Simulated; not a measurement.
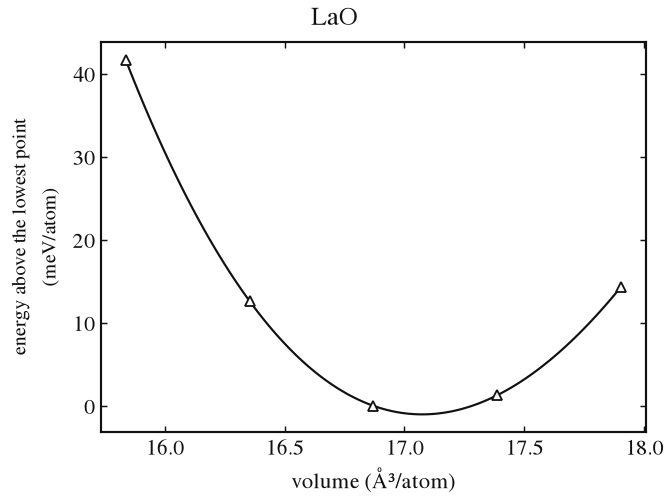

The figure shows the energy above the lowest point against volume for LaO, space group Fm-3m (No. 225) (one of a set of cubic test structures, which need not be the stable phase).

How it was computed, with a development build: equation of state of a cubic crystal from periodic Kohn-Sham density functional theory without spin, third-order Birch-Murnaghan fit to the free energies; pressure corrected for the finite basis. Level: r2SCAN.

| setting | value |
| --- | --- |
| structure type | rock salt |
| atoms in cell | 2 |
| space group number | 225 |
| lattice centring | face-centred primitive |
| k mesh | 11×11×11 |
| occupation method | Fermi–Dirac |
| occupation width | 0.1 eV |
| wave cutoff | 700 eV |
| datasets | hard PAW |
| density tolerance | 1e−09 eV |
| bands | 18 |
| density cutoff ratio | 4 |
| search for lower states | default |
| xc grid level | 2 |

From this curve and the settings, what does the calculation give for the pressure at the same points?

The pressure falls from 11.8 GPa at volume 15.84 Å³/atom to −5.7 GPa at 17.90 Å³/atom, and changes sign near 17.08 Å³/atom.

| volume (Å³/atom) | pressure (GPa) |
| --- | --- |
| 15.84 | 11.8 |
| 16.35 | 6.3 |
| 16.87 | 1.6 |
| 17.39 | −2.3 |
| 17.90 | −5.7 |

Note: modest k-mesh, values are not fully converged in k; pseudopotentials made with PBE, not this functional.
